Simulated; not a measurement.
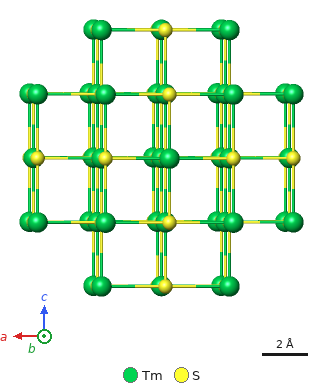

This is the input geometry for a relaxation of crystalline TmS (a generated structure, set up in Fm-3m) (coarse preliminary run). Style: ball-and-stick. Shown: the conventional cell (4 times the calculation's cell), from a free direction. Lengths and directions refer to the drawn axes.

All numbers below come from an electronic-structure code, DFT PBE, scalar-relativistic, plane waves, PAW; 4f electrons in the core of a trivalent norm-conserving potential.

Input
```yaml
crystal:
  lattice:
    - [0.0, 2.90697448, 2.90697448]
    - [2.90697448, 0.0, 2.90697448]
    - [2.90697448, 2.90697448, 0.0]
  atoms:
    - { symbol: Tm, position: [0.5, 0.5, 0.5] }
    - { symbol: S, position: [0.0, 0.0, 0.0] }
basis:
  ecutwfc: 690
kpoints:
  mp_grid: { grid: [6, 6, 6] }
hamiltonian:
  xc: pbe
  pseudopotentials:
    kind: paw
    paw: { Tm: "pseudopotentials/pbe/nc/lanthanide_3plus/Tm.nc.paw" }
scf:
  occupations: { method: gaussian, width: 0.1 }
  lower_state_search: "off"
output:
  forces: true
  stress: true
  eigenvalues: true
relax:
  adjacent_minimum: "off"
  f_tol: 0.04
  max_steps: 70
  cell: { stress_tol: 0.4 }
```

Launched with:
```bash
dft run input.yaml --threads 1 --pin off --max-ram 2560MiB --backend cpu --events-out ev --progress --plain --runs-dir out
```

### What does the optimiser find from here?

Over 3 accepted moves (4 points after the start) the energy falls by 231 meV per atom. All forces vanish by symmetry, so only the cell relaxes. Pressure: −13.12 GPa at the start and −0.37 GPa at the end. At 1 point the geometry stayed and the basis and grid were re-selected for the new cell (energy shift of 2.5 meV per atom at most each time). The atoms keep their places relative to the cell (all moves are under 0.005 Å). The volume changes by −18.6 %, with a = b = c 5.814 → 5.428 Å (−6.6 %). Near-neighbour distances that change, for instance: Tm1–S2 2.907 → 2.714 Å. The space group stays Fm-3m (No. 225). The run took 7.6 s on 1 thread of Arm Neoverse V1, with other jobs on the host, peak memory 0.3 GiB.

Final geometry:

```
Tm S
1.0
     0.00000    2.71401    2.71401
     2.71401    0.00000    2.71401
     2.71401    2.71401    0.00000
Tm S
1 1
Direct
  0.50000 0.50000 0.50000
  0.00000 0.00000 0.00000
```

The end point in the same view:

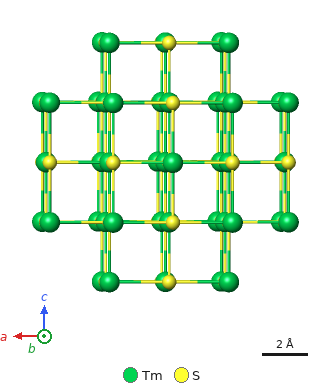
